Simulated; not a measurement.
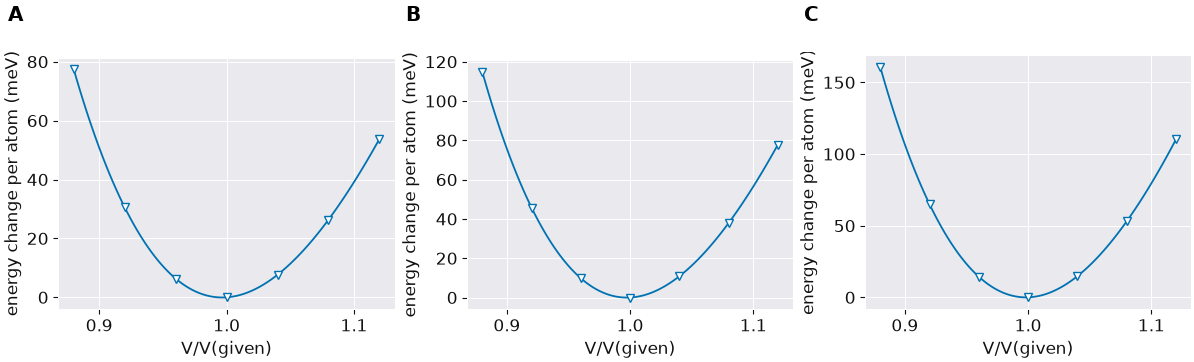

Each panel shows the energy change per atom against V/V(given) for one of these solids: Mn, P6_3/mmc (No. 194), 10.9 Å³/atom; Ni, P6_3/mmc (No. 194), 11.1 Å³/atom; Te, Fm-3m (No. 225), 28.8 Å³/atom.

Calculation: plane-wave DFT, scalar-relativistic PAW made under PBE with cores redone for the functional, no dispersion; the given relaxed cell is scaled uniformly, energy at zero smearing counts from the unscaled cell, pressure at the given Fermi-Dirac smearing is positive in compression. Level: revPBE, no spin polarisation.

### Match the panels to the solids.

A is Te (energy change per atom from 0.00 meV to 77.43 meV, V0 28.74 Å³/atom, B0 49.3 GPa); B is Ni (energy change per atom from 0 meV to 115 meV, V0 11.07 Å³/atom, B0 188 GPa); C is Mn (energy change per atom from 0 meV to 161 meV, V0 10.86 Å³/atom, B0 269 GPa).

For Mn, limits of the calculation: held non-magnetic: a magnetic state may lie lower.

For Ni, limits of the calculation: held non-magnetic: a magnetic state may lie lower.

Time and hardware: 21 timed runs behind this (revPBE equation of state) took 0.5 to 5.9 s of wall time each (median 3 s), on 2 threads of Arm Neoverse V2 or Intel Xeon 6975P-C (Granite Rapids). The hosts were shared, so the times are rough. The program was a development build.
